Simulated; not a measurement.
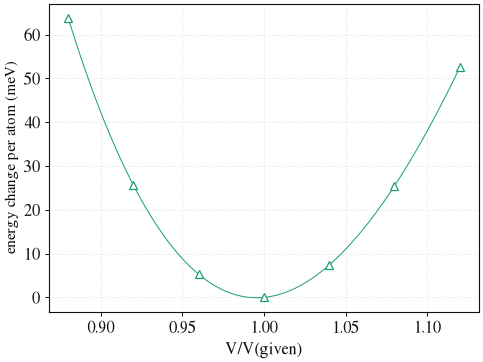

The figure shows the energy change per atom against V/V(given) for Y, space group Im-3m (No. 229).

Starting cell:
```xyz
1
Lattice="-2.0389 2.0389 2.0389 2.0389 -2.0389 2.0389 2.0389 2.0389 -2.0389" Properties=species:S:1:pos:R:3 pbc="T T T"
Y     0.0000    0.0000    0.0000
```

Computed with an electronic-structure code: plane-wave DFT, scalar-relativistic PAW made under PBE with cores redone for the functional, no dispersion; the given relaxed cell is scaled uniformly, energy at zero smearing counts from the unscaled cell, pressure at the given Fermi-Dirac smearing is positive in compression. Level: BLYP, no spin polarisation.

```json
{"setting": "wave cutoff", "value": "420 eV"}
{"setting": "smearing width", "value": "0.1 eV"}
{"setting": "k mesh", "value": "12×12×12"}
```

V(given) is 33.90 Å³/atom.

From this curve and the settings, what does the calculation give for the pressure at the same points?

The pressure falls from 5.83 GPa at V/V(given) 0.88 to −3.50 GPa at 1.12, and changes sign near 1.00.

| V/V(given) | pressure (GPa) |
| --- | --- |
| 0.88 | 5.83 |
| 0.92 | 3.55 |
| 0.96 | 1.62 |
| 1.00 | −0.01 |
| 1.04 | −1.38 |
| 1.08 | −2.53 |
| 1.12 | −3.50 |

Cost: 7 timed runs behind this (BLYP equation of state) took 0.73 to 1.2 s of wall time each (median 0.79 s), on 2 threads of Arm Neoverse V1. Launch command: `dft run input.yaml --threads 2 --pin off --max-ram 5120MiB --backend cpu --events-out ev --progress --plain --runs-dir out`. The hosts were shared, and the program was a development build.
